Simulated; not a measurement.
# Run report: InSi₂₀H₈, geometry relaxation (part 3 of 3)

Continued. System: InSi₂₀H₈ (slab, 29 atoms in the cell). Method: DFT PBE, scalar-relativistic, plane waves, PAW, PAW set soft_1, spin-polarised; cutoff 420 eV, 2×2×1 k-mesh, Gaussian smearing of 0.02 eV, collinear spins. The input holds or restrains some coordinates. Forces given for the steps count only the free coordinates. It belongs to a series of runs on one base structure; here: end point A relaxed.

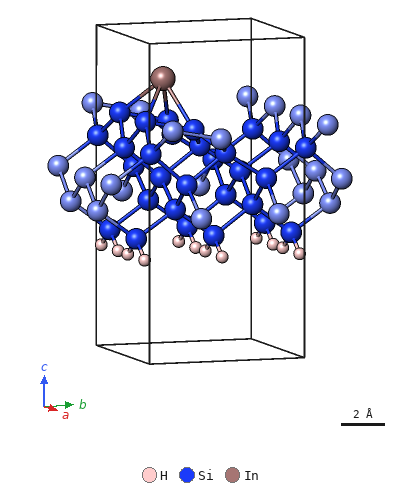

The geometry at step 6 of the log (ball-and-stick view of the cell of the calculation, with the vacuum cut short, seen slightly off an axis; neighbours outside the cell are drawn fainter).

## Trajectory as extended XYZ, continued
```
29
Lattice="7.6792 0.0000 0.0000 0.0000 7.6792 0.0000 0.0000 0.0000 19.2555" Properties=species:S:1:pos:R:3:forces:R:3 step=2 energy=-18433.21388
H     3.1438    0.0000    1.0000   -0.6367  -0.0480   0.0013
H     0.6958    0.0000    1.0000    0.6181  -0.0524  -0.0438
H     6.9834    0.0000    1.0000   -0.6182  -0.0517  -0.0437
H     4.5354    0.0000    1.0000    0.6362  -0.0475   0.0022
H     3.1438    3.8396    1.0000   -0.6240   0.0459   0.0037
H     0.6958    3.8396    1.0000    0.6227   0.0739  -0.0383
H     6.9834    3.8396    1.0000   -0.6223   0.0722  -0.0372
H     4.5354    3.8396    1.0000    0.6240   0.0456   0.0039
Si    1.9198    0.0000    1.8655   -0.1028   0.0431  -0.0747
Si    5.7594    0.0000    1.8655    0.1049   0.0398  -0.0754
Si    1.9198    3.8396    1.8655   -0.1133   0.0019  -0.0550
Si    5.7594    3.8396    1.8655    0.1111   0.0029  -0.0531
Si    1.9142    1.9236    3.1970   -0.0270   0.0182  -0.1365
Si    5.7649    1.9234    3.1970    0.0286   0.0195  -0.1351
Si    1.9159    5.7625    3.2249    0.0150   0.0094   0.0178
Si    5.7635    5.7626    3.2247   -0.0134   0.0081   0.0174
Si   -0.0004    1.9069    4.5536    0.0022  -0.1616  -0.1860
Si    3.8400    1.9124    4.5179   -0.0025  -0.1406  -0.3131
Si    0.0000    5.7848    4.6144   -0.0022   0.0981   0.2274
Si    3.8400    5.7935    4.5770    0.0027   0.1517   0.0462
Si   -0.0008    0.0377    5.9799   -0.0046   0.3588   0.3060
Si    3.8380    0.0517    5.9269   -0.0138   0.3597   0.1076
Si   -0.0001    3.8386    5.9426   -0.0023   0.1497  -0.0460
Si    3.8391    3.8523    5.8735   -0.0016   0.2137  -0.3819
Si    1.9251    0.6792    7.2445    0.1033  -0.5739  -0.2145
Si    5.7495    0.6827    7.2451   -0.1334  -0.5303  -0.1826
Si    1.9447    3.0731    6.9133    0.1845  -0.0828   0.2802
Si    5.7339    3.0698    6.9091   -0.1894  -0.1099   0.2611
In    3.8136    1.9175    8.7898    0.0541   0.0866   0.7420
29
Lattice="7.6792 0.0000 0.0000 0.0000 7.6792 0.0000 0.0000 0.0000 19.2555" Properties=species:S:1:pos:R:3:forces:R:3 step=4 energy=-18433.45926
H     3.1438    0.0000    1.0000   -0.6340  -0.0671   0.0162
H     0.6958    0.0000    1.0000    0.6182  -0.0620  -0.0528
H     6.9834    0.0000    1.0000   -0.6182  -0.0622  -0.0527
H     4.5354    0.0000    1.0000    0.6336  -0.0667   0.0170
H     3.1438    3.8396    1.0000   -0.6247   0.0521   0.0231
H     0.6958    3.8396    1.0000    0.6263   0.0716  -0.0472
H     6.9834    3.8396    1.0000   -0.6258   0.0706  -0.0460
H     4.5354    3.8396    1.0000    0.6246   0.0518   0.0235
Si    1.9198    0.0000    1.8655   -0.1691  -0.1694   0.0207
Si    5.7594    0.0000    1.8655    0.1709  -0.1672   0.0224
Si    1.9198    3.8396    1.8655   -0.1901   0.1989   0.0583
Si    5.7594    3.8396    1.8655    0.1880   0.1963   0.0615
Si    1.8947    1.9208    3.1808   -0.0018   0.0108  -0.0051
Si    5.7846    1.9207    3.1815    0.0009   0.0094  -0.0054
Si    1.8951    5.7616    3.2637    0.0041  -0.0111  -0.0017
Si    5.7843    5.7615    3.2635   -0.0044  -0.0111  -0.0010
Si    0.0005    1.8772    4.5692   -0.0002  -0.0164  -0.0056
Si    3.8394    1.8910    4.4674    0.0013  -0.0264   0.0021
Si   -0.0002    5.7837    4.7337    0.0002   0.0083  -0.0070
Si    3.8398    5.8063    4.5981   -0.0008   0.0059  -0.0208
Si   -0.0009    0.0714    6.0833   -0.0016   0.0166  -0.0145
Si    3.8360    0.0680    5.9272    0.0012   0.0150  -0.0475
Si    0.0015    3.7777    6.0275    0.0008   0.0085   0.0188
Si    3.8377    3.8230    5.8551   -0.0012   0.0257   0.0553
Si    1.9862    0.5595    7.3159   -0.0222  -0.0256   0.0291
Si    5.6888    0.5627    7.3136    0.0177  -0.0279   0.0254
Si    1.9892    2.9897    6.9997   -0.0257  -0.0261  -0.0539
Si    5.6905    2.9835    6.9856    0.0227  -0.0229  -0.0541
In    3.8271    1.9081    9.0555    0.0094   0.0206   0.0418
29
Lattice="7.6792 0.0000 0.0000 0.0000 7.6792 0.0000 0.0000 0.0000 19.2555" Properties=species:S:1:pos:R:3:forces:R:3 step=5 energy=-18433.47195
H     3.1438    0.0000    1.0000   -0.6336  -0.0823   0.0062
H     0.6958    0.0000    1.0000    0.6159  -0.0730  -0.0449
H     6.9834    0.0000    1.0000   -0.6158  -0.0752  -0.0446
H     4.5354    0.0000    1.0000    0.6331  -0.0824   0.0069
H     3.1438    3.8396    1.0000   -0.6192   0.0496   0.0197
H     0.6958    3.8396    1.0000    0.6281   0.0660  -0.0456
H     6.9834    3.8396    1.0000   -0.6272   0.0658  -0.0434
H     4.5354    3.8396    1.0000    0.6189   0.0488   0.0206
Si    1.9198    0.0000    1.8655   -0.1143  -0.1956   0.0406
Si    5.7594    0.0000    1.8655    0.1159  -0.1967   0.0445
Si    1.9198    3.8396    1.8655   -0.1880   0.1680   0.0299
Si    5.7594    3.8396    1.8655    0.1846   0.1657   0.0403
Si    1.8972    1.9201    3.1795    0.0256  -0.0225  -0.0140
Si    5.7821    1.9196    3.1803   -0.0241  -0.0237  -0.0133
Si    1.8970    5.7530    3.2656   -0.0423   0.0284  -0.0150
Si    5.7816    5.7530    3.2666    0.0421   0.0274  -0.0154
Si    0.0009    1.8357    4.5589   -0.0016   0.0239  -0.0498
Si    3.8392    1.8615    4.4740    0.0015  -0.0312  -0.0546
Si    0.0004    5.7758    4.7355   -0.0008  -0.0255  -0.0366
Si    3.8385    5.7850    4.6016    0.0000   0.0176   0.0499
Si    0.0013    0.0555    6.0928    0.0012  -0.0541  -0.0594
Si    3.8336    0.0450    5.9277    0.0038   0.0125   0.0572
Si    0.0036    3.7477    6.0064   -0.0023   0.0355   0.0413
Si    3.8360    3.7995    5.8813    0.0089  -0.0058   0.1108
Si    1.9864    0.4619    7.3657    0.0145   0.1370   0.0177
Si    5.6895    0.4645    7.3528   -0.0167   0.1421   0.0308
Si    1.9720    2.8728    6.9260   -0.0474  -0.0561  -0.0345
Si    5.7085    2.8712    6.9071    0.0417  -0.0574  -0.0280
In    3.8446    1.9584    9.1203   -0.0026  -0.0067  -0.0175
29
Lattice="7.6792 0.0000 0.0000 0.0000 7.6792 0.0000 0.0000 0.0000 19.2555" Properties=species:S:1:pos:R:3:forces:R:3 step=6 energy=-18433.47957
H     3.1438    0.0000    1.0000   -0.6338  -0.0809   0.0023
H     0.6958    0.0000    1.0000    0.6158  -0.0711  -0.0407
H     6.9834    0.0000    1.0000   -0.6158  -0.0733  -0.0408
H     4.5354    0.0000    1.0000    0.6333  -0.0806   0.0030
H     3.1438    3.8396    1.0000   -0.6187   0.0554   0.0145
H     0.6958    3.8396    1.0000    0.6273   0.0715  -0.0409
H     6.9834    3.8396    1.0000   -0.6268   0.0717  -0.0395
H     4.5354    3.8396    1.0000    0.6186   0.0544   0.0151
Si    1.9198    0.0000    1.8655   -0.0940  -0.1990   0.0340
Si    5.7594    0.0000    1.8655    0.0961  -0.2019   0.0365
Si    1.9198    3.8396    1.8655   -0.1611   0.1745   0.0323
Si    5.7594    3.8396    1.8655    0.1588   0.1719   0.0414
Si    1.9020    1.9202    3.1779    0.0101  -0.0008   0.0015
Si    5.7780    1.9196    3.1786   -0.0088   0.0016   0.0011
Si    1.9013    5.7548    3.2665   -0.0342   0.0288  -0.0009
Si    5.7772    5.7548    3.2674    0.0337   0.0275  -0.0024
Si    0.0010    1.8475    4.5511   -0.0015  -0.0033  -0.0205
Si    3.8398    1.8675    4.4792   -0.0002  -0.0250  -0.0358
Si    0.0003    5.7866    4.7272   -0.0013  -0.0189  -0.0136
Si    3.8386    5.7975    4.6160    0.0018  -0.0011   0.0350
Si    0.0006    0.0662    6.0849    0.0035  -0.0215  -0.0129
Si    3.8352    0.0600    5.9439    0.0005   0.0187   0.0485
Si    0.0031    3.7628    6.0005   -0.0002   0.0255   0.0163
Si    3.8371    3.8078    5.8967    0.0041   0.0020   0.0584
Si    1.9792    0.4773    7.3771    0.0021   0.0884  -0.0213
Si    5.6972    0.4800    7.3674   -0.0020   0.0886  -0.0121
Si    1.9627    2.8733    6.9132   -0.0167  -0.0506  -0.0321
Si    5.7180    2.8722    6.8970    0.0128  -0.0502  -0.0240
In    3.8446    1.9842    9.1298   -0.0034  -0.0025  -0.0023
29
Lattice="7.6792 0.0000 0.0000 0.0000 7.6792 0.0000 0.0000 0.0000 19.2555" Properties=species:S:1:pos:R:3:forces:R:3 step=7 energy=-18433.47860 accepted=F
H     3.1438    0.0000    1.0000   -0.6326  -0.0878  -0.0049
H     0.6958    0.0000    1.0000    0.6169  -0.0829  -0.0360
H     6.9834    0.0000    1.0000   -0.6175  -0.0843  -0.0372
H     4.5354    0.0000    1.0000    0.6326  -0.0867  -0.0048
H     3.1438    3.8396    1.0000   -0.6163   0.0583   0.0107
H     0.6958    3.8396    1.0000    0.6263   0.0818  -0.0323
H     6.9834    3.8396    1.0000   -0.6273   0.0828  -0.0336
H     4.5354    3.8396    1.0000    0.6163   0.0573   0.0108
Si    1.9198    0.0000    1.8655   -0.0633  -0.1815   0.0167
Si    5.7594    0.0000    1.8655    0.0655  -0.1733   0.0199
Si    1.9198    3.8396    1.8655   -0.1268   0.2387   0.0561
Si    5.7594    3.8396    1.8655    0.1290   0.2266   0.0600
Si    1.9031    1.9220    3.1737    0.0216  -0.0626   0.0068
Si    5.7782    1.9218    3.1753   -0.0178  -0.0584  -0.0068
Si    1.9077    5.7604    3.2735   -0.0115   0.0010  -0.0187
Si    5.7714    5.7602    3.2728    0.0124   0.0012  -0.0172
Si    0.0023    1.8441    4.5434   -0.0118   0.0190  -0.0556
Si    3.8402    1.8590    4.4734    0.0064   0.0250   0.0307
Si   -0.0004    5.7998    4.7173   -0.0004  -0.0024  -0.0101
Si    3.8399    5.8170    4.6436   -0.0006   0.0144   0.0143
Si   -0.0015    0.0736    6.0833    0.0101  -0.0330  -0.0176
Si    3.8408    0.0852    5.9804   -0.0046  -0.0590  -0.0702
Si   -0.0004    3.7751    5.9755   -0.0038  -0.0246   0.0575
Si    3.8382    3.8127    5.9082   -0.0079  -0.0154   0.0100
Si    1.9659    0.4960    7.3931   -0.0203  -0.0110  -0.0376
Si    5.7132    0.4948    7.3974    0.0210  -0.0055  -0.0539
Si    1.9512    2.8358    6.8347   -0.0795   0.0607   0.0476
Si    5.7255    2.8331    6.8269    0.0885   0.0578   0.0601
In    3.8413    1.9761    9.1778   -0.0046   0.0439   0.0354
29
Lattice="7.6792 0.0000 0.0000 0.0000 7.6792 0.0000 0.0000 0.0000 19.2555" Properties=species:S:1:pos:R:3:forces:R:3 step=9 energy=-18433.48440
H     3.1438    0.0000    1.0000   -0.6334  -0.0852  -0.0050
H     0.6958    0.0000    1.0000    0.6161  -0.0730  -0.0344
H     6.9834    0.0000    1.0000   -0.6162  -0.0741  -0.0347
H     4.5354    0.0000    1.0000    0.6332  -0.0845  -0.0047
H     3.1438    3.8396    1.0000   -0.6179   0.0647   0.0069
H     0.6958    3.8396    1.0000    0.6268   0.0795  -0.0347
H     6.9834    3.8396    1.0000   -0.6268   0.0799  -0.0346
H     4.5354    3.8396    1.0000    0.6177   0.0639   0.0072
Si    1.9198    0.0000    1.8655   -0.0582  -0.1861   0.0154
Si    5.7594    0.0000    1.8655    0.0591  -0.1848   0.0157
Si    1.9198    3.8396    1.8655   -0.1234   0.2125   0.0400
Si    5.7594    3.8396    1.8655    0.1233   0.2097   0.0407
Si    1.9077    1.9211    3.1742   -0.0006   0.0037   0.0175
Si    5.7726    1.9211    3.1746    0.0014   0.0029   0.0143
Si    1.9065    5.7599    3.2697    0.0024  -0.0062   0.0027
Si    5.7724    5.7598    3.2695   -0.0025  -0.0058   0.0036
Si    0.0007    1.8545    4.5357   -0.0006  -0.0103   0.0095
Si    3.8402    1.8694    4.4829   -0.0015   0.0000  -0.0096
Si   -0.0003    5.7982    4.7138    0.0016   0.0070   0.0063
Si    3.8395    5.8124    4.6393   -0.0017   0.0145   0.0038
Si   -0.0003    0.0763    6.0704   -0.0011   0.0284   0.0129
Si    3.8387    0.0822    5.9679    0.0010  -0.0102   0.0023
Si    0.0000    3.7800    5.9815    0.0012  -0.0017  -0.0066
Si    3.8384    3.8166    5.9182   -0.0016   0.0106  -0.0006
Si    1.9645    0.5045    7.3790    0.0201   0.0042  -0.0019
Si    5.7134    0.5057    7.3778   -0.0183   0.0041  -0.0027
Si    1.9466    2.8620    6.8668    0.0019  -0.0288   0.0011
Si    5.7315    2.8625    6.8631   -0.0019  -0.0334   0.0048
In    3.8393    2.0062    9.1833   -0.0002  -0.0014  -0.0354
29
Lattice="7.6792 0.0000 0.0000 0.0000 7.6792 0.0000 0.0000 0.0000 19.2555" Properties=species:S:1:pos:R:3:forces:R:3 step=10 energy=-18433.48482
H     3.1438    0.0000    1.0000   -0.6332  -0.0865  -0.0045
H     0.6958    0.0000    1.0000    0.6160  -0.0744  -0.0345
H     6.9834    0.0000    1.0000   -0.6160  -0.0754  -0.0347
H     4.5354    0.0000    1.0000    0.6331  -0.0860  -0.0044
H     3.1438    3.8396    1.0000   -0.6176   0.0644   0.0088
H     0.6958    3.8396    1.0000    0.6270   0.0775  -0.0346
H     6.9834    3.8396    1.0000   -0.6270   0.0780  -0.0346
H     4.5354    3.8396    1.0000    0.6174   0.0638   0.0091
Si    1.9198    0.0000    1.8655   -0.0586  -0.1856   0.0211
Si    5.7594    0.0000    1.8655    0.0589  -0.1886   0.0199
Si    1.9198    3.8396    1.8655   -0.1296   0.2053   0.0467
Si    5.7594    3.8396    1.8655    0.1298   0.2059   0.0469
Si    1.9078    1.9208    3.1755   -0.0011  -0.0036  -0.0050
Si    5.7723    1.9206    3.1753    0.0012  -0.0032  -0.0031
Si    1.9053    5.7591    3.2702    0.0055   0.0000   0.0007
Si    5.7735    5.7591    3.2704   -0.0056   0.0009   0.0008
Si    0.0003    1.8521    4.5356    0.0016   0.0064  -0.0002
Si    3.8402    1.8675    4.4826   -0.0018   0.0113  -0.0035
Si   -0.0001    5.8016    4.7169   -0.0006  -0.0054  -0.0025
Si    3.8392    5.8092    4.6387    0.0010  -0.0013  -0.0050
Si    0.0003    0.0795    6.0748   -0.0008  -0.0156   0.0046
Si    3.8390    0.0778    5.9647    0.0006  -0.0033  -0.0033
Si   -0.0005    3.7789    5.9793    0.0019  -0.0038   0.0061
Si    3.8384    3.8143    5.9210   -0.0028  -0.0124  -0.0091
Si    1.9693    0.4976    7.3807   -0.0153  -0.0017  -0.0129
Si    5.7096    0.4982    7.3792    0.0147  -0.0016  -0.0103
Si    1.9439    2.8514    6.8594    0.0217   0.0098   0.0069
Si    5.7336    2.8513    6.8565   -0.0207   0.0068   0.0098
In    3.8393    2.0130    9.1577    0.0004   0.0181   0.0206
```

## Key numbers

```tsv
quantity	value
outcome	converged under the restraints of the input
electrons treated	101
free energy	−18433.4848 eV
Fermi energy	0.002 eV
net moment of the cell	0.00 μB
integrated absolute moment	0.00 μB
final volume	1135.49 Å³
largest force (length of the vector) at the end, held atoms and coordinates included	0.639 eV/Å
hardware	4 threads of Arm Neoverse V1, 24 GiB of memory available, shared host
wall time	2.6 min (CPU time 10 min)
peak memory	2.4 GiB
```

## Remarks

Warnings of the run: some starting moments were not kept.
